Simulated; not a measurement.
```cif
data_structure
_symmetry_space_group_name_H-M 'P 1'
_symmetry_Int_Tables_number 1
_cell_length_a 4.0715
_cell_length_b 5.0300
_cell_length_c 4.4829
_cell_angle_alpha 90.000
_cell_angle_beta 90.000
_cell_angle_gamma 90.000
_cell_volume 91.81
loop_
_atom_site_label
_atom_site_type_symbol
_atom_site_fract_x
_atom_site_fract_y
_atom_site_fract_z
_atom_site_occupancy
Si1 Si 0.00000 0.65189 0.75000 1
Si2 Si 0.00000 0.34811 0.25000 1
Si3 Si 0.50000 0.15189 0.75000 1
Si4 Si 0.50000 0.84811 0.25000 1
O1 O 0.76881 0.38207 0.91961 1
O2 O 0.76881 0.61793 0.41961 1
O3 O 0.26881 0.11793 0.08039 1
O4 O 0.26881 0.88207 0.58039 1
O5 O 0.23119 0.38207 0.58039 1
O6 O 0.23119 0.61793 0.08039 1
O7 O 0.73119 0.88207 0.91961 1
O8 O 0.73119 0.11793 0.41961 1
```

Space group Pbcn; a cell that goes back to a database of computed crystals (as listed there, or changed since), not necessarily the ambient phase; started from the polar orthorhombic host prototype, which need not be the ambient phase.

These are results of an electronic-structure code, DFT, r2SCAN, plane waves, PAW, not measurements.

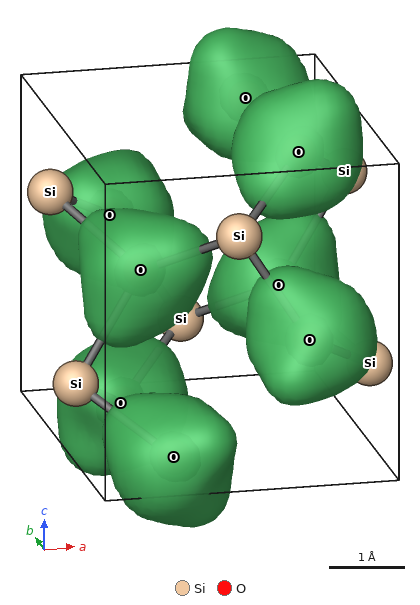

SiO2. Isosurface of the ELF at 0.65 (green), seen at an oblique angle. Core shells and regions of very low density are left out. Sticks mark near contacts.

### What do the ELF domains correspond to?

The ELF exceeds this value in eight regions on O in which the atom's valence shell and bonds are merged, counted in one cell of 12 atoms. Regions shared between cells count once.

Values along some short contacts:
Si–O (1.76 Å): the ELF peaks at about 0.85 between the atoms. Si–O (1.82 Å): the ELF peaks at about 0.85 between the atoms.

### Does the calculation make it a metal, or give it a gap?

It is gapped, with a Kohn–Sham gap of 6.8 eV on the k-point mesh, an upper bound to the gap of this method.

Cost: the r2SCAN single point behind this (12 atoms in its input) took 4.7 s of wall time on one NVIDIA H100 GPU, with 2 threads of AMD EPYC 7R13 (Zen 3). The machine was shared, so the time is rough. The program was a development build.
